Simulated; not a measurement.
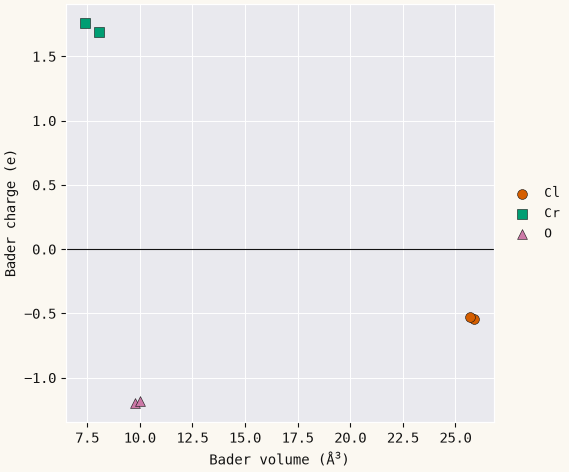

Bader charges of the atoms (positive: electrons lost), against the volumes of their basins. System: CrClO, space group P1, 6 atoms in the cell, a cell with substituted atoms. Method: DFT with PBE, PAW plane waves, Ueff = 1.45 eV on Cr d; Ueff = 3.29 eV on O p, spin-polarised, 5×6×3 k mesh, 420 eV cutoff.

The Bader charges are Cr from +1.69 to +1.76 e, Cl −0.53 e and O −1.19 e. Summed over the cell, Cr gives up most (3.5 e) and O takes most (2.4 e). Cl has the largest basins, 25.8 Å³ on average, and Cr the smallest, 7.7 Å³.

This magnetic state lies 19 meV an atom above the lowest one found. The structure was built from a prototype or by substitution, so it need not be a known phase. The atoms aren't at rest in this cell (largest force 10.0 eV/Å), so the relaxed material can differ. The cell is at 32 GPa in this functional.

Cost: the run behind this (6 atoms in its input) took 88 s of wall time on one thread (processor not recorded). The program was a development build.
